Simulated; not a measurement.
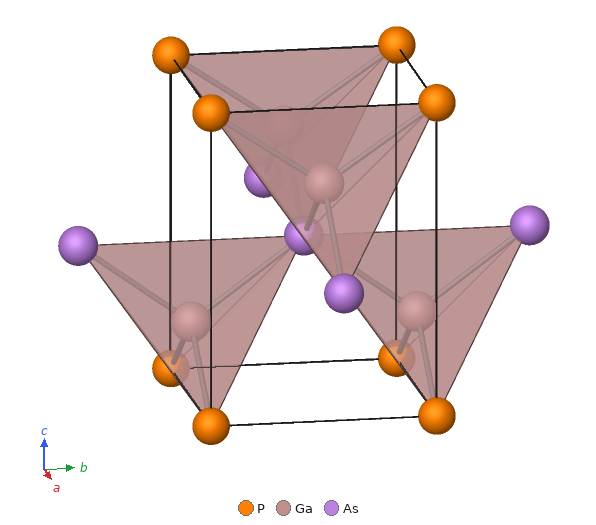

We look at a polyhedral model of the crystal slightly off an axis. The edges of the simulation cell are marked. Some atoms of the next cells are drawn as well.

The calculation's input:
```yaml
crystal:
  lattice:
    - [3.9313280005, 0.0, 0.0]
    - [0.0, 3.9313280005, 0.0]
    - [0.0, 0.0, 5.5531814472]
  atoms:
    - { symbol: P, position: [0.0, 0.0, 0.0] }
    - { symbol: Ga, position: [0.0, 0.5, 0.7585251816] }
    - { symbol: As, position: [0.5, 0.5, 0.5] }
    - { symbol: Ga, position: [0.5, 0.0, 0.2414748184] }
kpoints:
  mp_grid: { grid: [4, 4, 2] }
hamiltonian:
  xc: r2scan
scf:
  occupations: { method: fixed }
gw:
  n_empty_bands: 322
  ecut_chi: 140
  qp_bands: [v2, c2]
  qp_kpoints: band_edges
  screening: { model: contour_deformation }
```
Run as:
```sh
dft run input.yaml --threads 2 --pin off --max-ram 3686MiB --backend cpu --events-out ev --progress --plain --runs-dir out
```

Electronic-structure method: G0W0 on r2SCAN, plane waves, PAW. Parameters: a 500 eV plane-wave basis, k-mesh 4×4×2, no spin polarisation.

Is it conducting or gapped at this level?

A semiconductor with a GW gap of 1.84 eV on the k-mesh; by the Kohn–Sham levels that the GW step starts from, with a gap of 1.55 eV, indirect; the smallest direct gap is 1.57 eV.

The structure comes from a structure type filled with these elements by a generator (whether the compound takes this form wasn't checked). Earlier steps of the study may have refined or changed the cell and positions. The program was used for an electronic-structure calculation on it.

Time and hardware: the run behind this (4 atoms in its input) took 3.2 min of wall time on 2 threads of Arm Neoverse V1, with a peak memory of 1.2 GiB. The host was shared, and the program was a development build.
